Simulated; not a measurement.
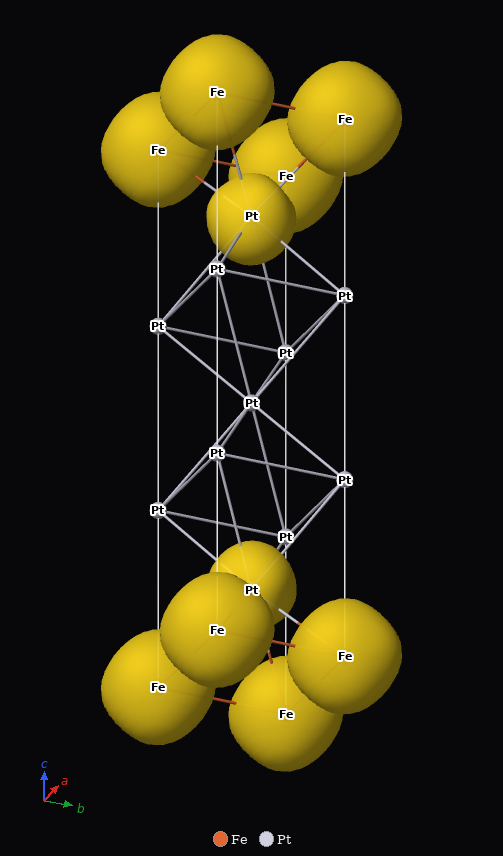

The picture shows: FePt5. Isosurfaces of the magnetisation density (up minus down) at +0.04 (yellow) and −0.04 e/Å³ (cyan), seen at an oblique angle. Sticks mark near contacts.

Space group P4/mmm; a structure generated by program, which may or may not match a known phase; spin-polarised.

All numbers below come from DFT PBE, scalar-relativistic, plane waves, PAW.

Core electrons are frozen (PAW), and the valence fields are smoothed inside the atomic spheres.

```yaml
crystal:
  lattice:
    - [2.76593, 0.00000, 0.00000]
    - [0.00000, 2.76593, 0.00000]
    - [0.00000, 0.00000, 11.84925]
  atoms:
    - { symbol: Fe, position: [0.00000, 0.00000, 0.00000] }
    - { symbol: Pt, position: [0.00000, 0.00000, 0.32870] }
    - { symbol: Pt, position: [0.00000, 0.00000, 0.67130] }
    - { symbol: Pt, position: [0.50000, 0.50000, 0.50000] }
    - { symbol: Pt, position: [0.50000, 0.50000, 0.15260] }
    - { symbol: Pt, position: [0.50000, 0.50000, 0.84740] }
```

Describe the spin distribution.

Answer. The largest spin moments sit on Fe: +3.0 μB in one cell of 6 atoms, with smaller moments on other sites: Pt (up to +0.29 μB): parallel main moments, as the calculation's own cell holds one site of this kind. The cell of the calculation (6 atoms) carries 3.6 μB of net spin moment. Only one sign reaches the isovalue.

Cost: a run of the calculation behind this (6 atoms in its input, 3 SCF iterations) took 86 s on 4 threads of Intel Xeon Platinum 8259CL (Skylake/Cascade Lake), with a peak memory of 1.1 GiB. Launch command: `dft run input.yaml --threads 4 --pin off --max-ram 8192MiB --backend cpu --events-out ev --progress --plain --runs-dir out`. The host was shared with other jobs. The program was a development build.
